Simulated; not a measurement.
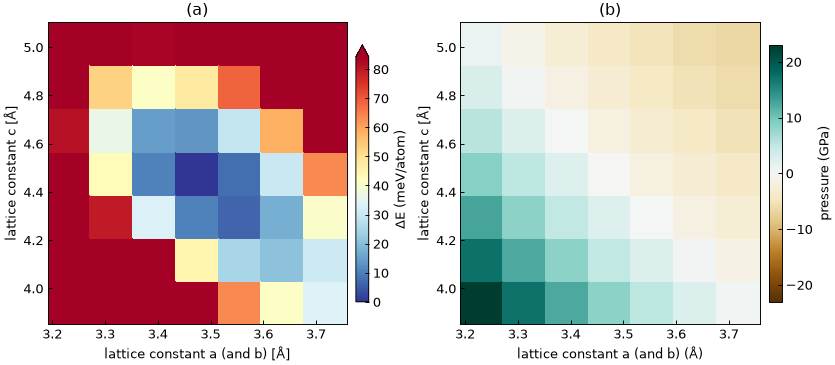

YbSn (P4/mmm, No. 123; 2 atoms in the cell). The energy is mapped over the lattice constants a and c of the conventional cell. The first coordinate is: lattice constant a (and b); the second: lattice constant c. Nothing is relaxed (symmetry fixes all fractional coordinates). The grid has 7 × 7 points. Points are written as (first, second). All energies are given in meV/atom relative to the lowest grid point. Level of theory: DFT PBE, scalar-relativistic, plane waves, PAW. Settings: cutoff 420 eV, k-mesh 14×14×10 in the order of the run's cell vectors, gaussian smearing 0.15 eV, no spin polarisation.

Panel (a) is the energy; panel (b) is the computed pressure, in GPa.

The picture shows one coloured cell a grid point, one colour for all values above the top of the scale.

> How does the pressure vary over the map, and what is it at the lowest grid point?

It runs from −6.5 GPa at (3.718 Å, 5.014 Å) to 23.1 GPa at (3.232 Å, 3.940 Å). At the lowest grid point, (3.475 Å, 4.477 Å), it is 0.0 GPa.

Cost: a run of the calculation behind this (2 atoms in its input) took 5.7 min of wall time on 2 threads of Arm Neoverse V2. Command: `dft run input.yaml --threads 2 --pin off --max-ram 5120MiB --backend cpu --events-out ev --progress --plain --runs-dir out`. The host was shared, so the time is rough. The program was a development build.
